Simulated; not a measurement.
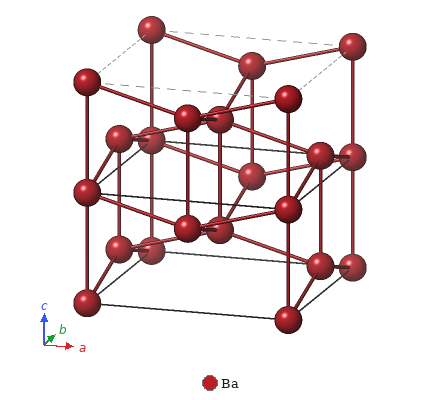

Ba (I4_1/amd, No. 141): the geometry relaxed with DFT r2SCAN, scalar-relativistic, plane waves, PAW; the starting structure was generated, so it need not be a known form of this composition.

```xyz
4
Lattice="7.6167 0.0000 0.0000 0.0000 7.6167 0.0000 0.0000 0.0000 4.1268" Properties=species:S:1:pos:R:3 pbc="T T T"
Ba    0.0000    0.0000    0.0000
Ba    0.0000    3.8083    1.0317
Ba    3.8083    3.8083    2.0634
Ba    3.8083    0.0000    3.0951
```

Question: What will a dark-field STEM-like image along [101] show? The image is simulated as a sum over atoms of Z^1.7, blurred by a 0.63 Å probe (no channelling). The display is stretched by a gamma of 0.65; percentages refer to the linear signal.

Answer: The columns repeat on a rectangular net of 3.63 × 3.81 Å (plane group p2mm). All columns are alike (Ba). The shortest distance between visible columns is 0.91 Å in projection. Along the beam the structure repeats every 8.66 Å (by the cell; the image doesn't show it).

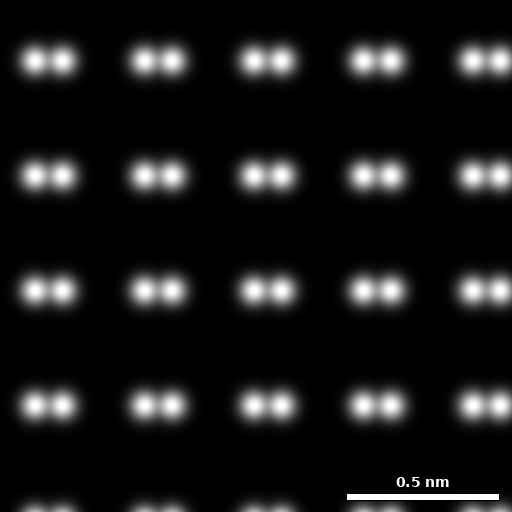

The simulated image.

The r2SCAN cell relaxation behind this (2 atoms in its input) needed 2.4 min on one thread (processor not recorded). The program was a development build.
